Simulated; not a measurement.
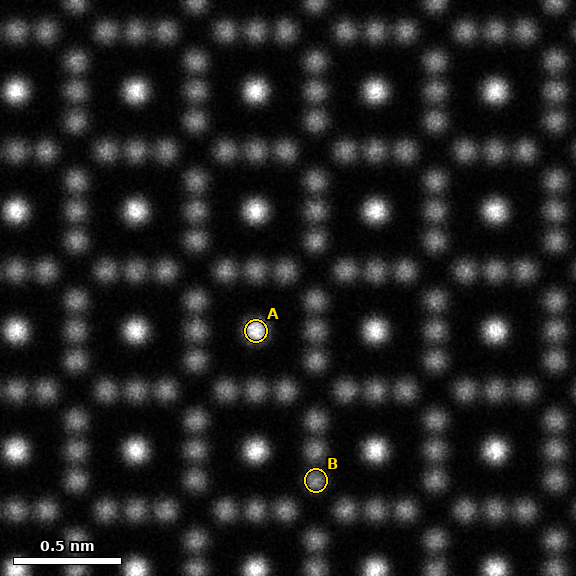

Z-contrast image of Ge (Pm-3n, No. 223) along [001]. Simulated incoherent Z contrast: every atom adds Z^1.7 spread by a probe of 0.87 Å full width; channelling and multiple scattering are left out. Shot noise was added. Model: the end point of a relaxation with DFT, BLYP, plane waves (420 eV) with PAW, scalar-relativistic; the starting structure was generated, so it need not be a known form of this composition.

```
CELL_PARAMETERS angstrom
5.61206 0.00000 0.00000
0.00000 5.61206 0.00000
0.00000 0.00000 5.61206
ATOMIC_POSITIONS crystal
Ge 0.00000 0.00000 0.00000
Ge 0.50000 0.50000 0.50000
Ge 0.25000 0.00000 0.50000
Ge 0.75000 0.00000 0.50000
Ge 0.50000 0.25000 0.00000
Ge 0.50000 0.75000 0.00000
Ge 0.00000 0.50000 0.25000
Ge 0.00000 0.50000 0.75000
```

Q: What lies under each ring?

A: Ge (2 Ge per 5.61 Å along the beam; the brightest kind). B: Ge (1 Ge per 5.61 Å along the beam; about 50 % of the brightest peak). Brightness is counted from the darkest point of the image.

Timing: the BLYP relaxation behind this (8 atoms in its input) needed 11 s on 4 threads of Arm Neoverse V2, with a peak memory of 0.6 GiB. Launch command: `dft run input.yaml --threads 4 --pin off --max-ram 8192MiB --backend cpu --events-out ev --progress --plain --runs-dir out`. The host was shared with other jobs. The program was a development build.
